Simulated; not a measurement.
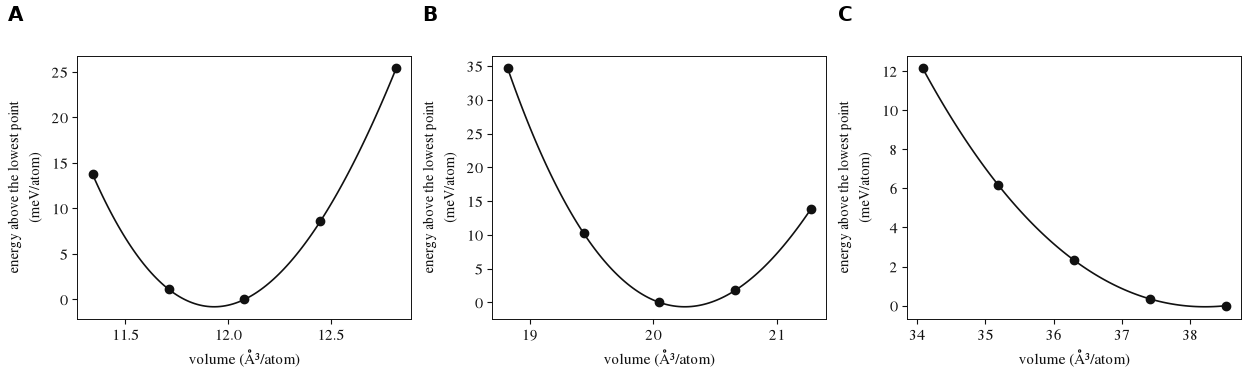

Each panel shows the energy above the lowest point against volume for one of these solids: Na, Im-3m (No. 229); Si, Fd-3m (No. 227); ZnO, F-43m (No. 216).

Computed with a development build: equation of state of a cubic crystal from periodic Kohn-Sham density functional theory without spin, third-order Birch-Murnaghan fit to the free energies; pressure corrected for the finite basis. Level: HSE06.

Q: Which panel belongs to which solid?

A: A is ZnO (energy above the lowest point from 0.0 meV/atom to 25.4 meV/atom, V0 11.93 Å³/atom, B0 145 GPa); B is Si (energy above the lowest point from 0.0 meV/atom to 34.7 meV/atom, V0 20.25 Å³/atom, B0 98.4 GPa); C is Na (energy above the lowest point from 0.0 meV/atom to 12.2 meV/atom, V0 38.22 Å³/atom, B0 7.32 GPa).

For Na, limits of the calculation: modest k-mesh, values are not fully converged in k.

For Si, limits of the calculation: modest k-mesh, values are not fully converged in k.

For ZnO, limits of the calculation: cubic model structure, not the ambient form; modest k-mesh, values are not fully converged in k.
